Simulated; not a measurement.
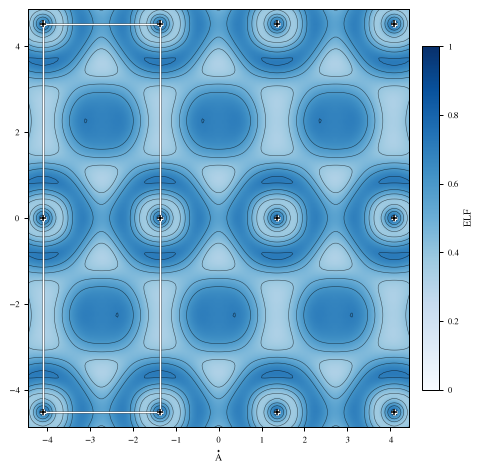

The ELF on a plane through atoms (crosses mark nuclei in the plane).

Method: DFT, revPBE, plane waves (420 eV) with PAW, scalar-relativistic.

Candidates:
A. Si, a = 2.73 Å, b = 2.73 Å, c = 9.05 Å, α = 90.00°, β = 90.00°, γ = 120.00°. Space group P6₃/mmc; set up as Si, dhcp; a generated structure, not necessarily the stable one; a base cell at its own volume.
B. W, a = 6.08 Å, b = 6.08 Å, c = 6.08 Å, α = 90.00°, β = 90.00°, γ = 90.00°. Space group Fd-3m; set up as W, diamond; a generated structure, not necessarily the stable one; changed on purpose from its base cell (volume × 1.12); computed pressure about −11 GPa in this cell.

### Which system is this?

Candidate A: Si on the (100) plane of the conventional cell, which holds Si. Si–Si (2.73 Å): the ELF peaks at about 0.70 between the atoms.

Of two timed runs behind this (revPBE equation of state; inputs of 2 to 4 atoms), the shorter took 2.1 s of wall time and the longer 2.4 s, on 2 threads of Arm Neoverse V2. The hosts were shared, and the program was a development build.
